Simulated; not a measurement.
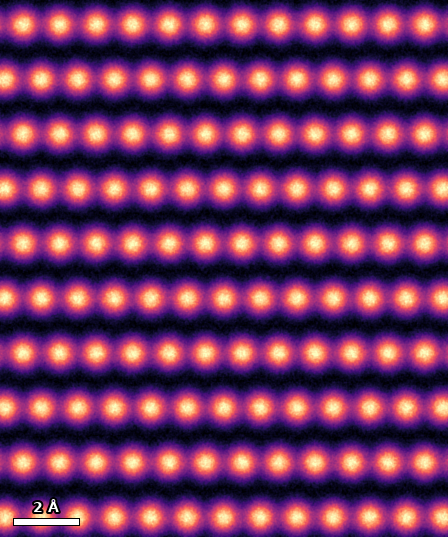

Dark-field STEM-like image of Te (Fm-3m, No. 225). Simulation: incoherent imaging, intensity Z^1.7 per atom, probe width 0.73 Å, thin sample. The probe carries 15 % of its weight in a tail 2.5 times as wide. The display is stretched by a gamma of 0.8; percentages refer to the linear signal. Shot noise was added. Model: the input geometry of an electronic-structure calculation (not necessarily at equilibrium); the starting structure was generated, so it need not be a known form of this composition.

```
Te
1.0
     4.83873    0.00000    0.00000
     0.00000    4.83873    0.00000
     0.00000    0.00000    4.83873
Te
4
Direct
  0.00000 0.00000 0.00000
  0.00000 0.50000 0.50000
  0.50000 0.00000 0.50000
  0.50000 0.50000 0.00000
```

Q: Along which zone axis is the crystal seen: [111], [221], [110] or [001]? (Directions equivalent by symmetry count as one.)

A: [221]. The projected cells are 1.98 × 1.98 Å, 120° for [111]; 1.14 × 1.80 Å, 108° for [221]; 2.96 × 2.96 Å, 109° for [110]; 2.42 × 2.42 Å, 90° for [001], and the image repeats as the [221] one does.

Run time: the calculation behind this needed 7.5 s of wall time on one thread (processor not recorded). The program was a development build.
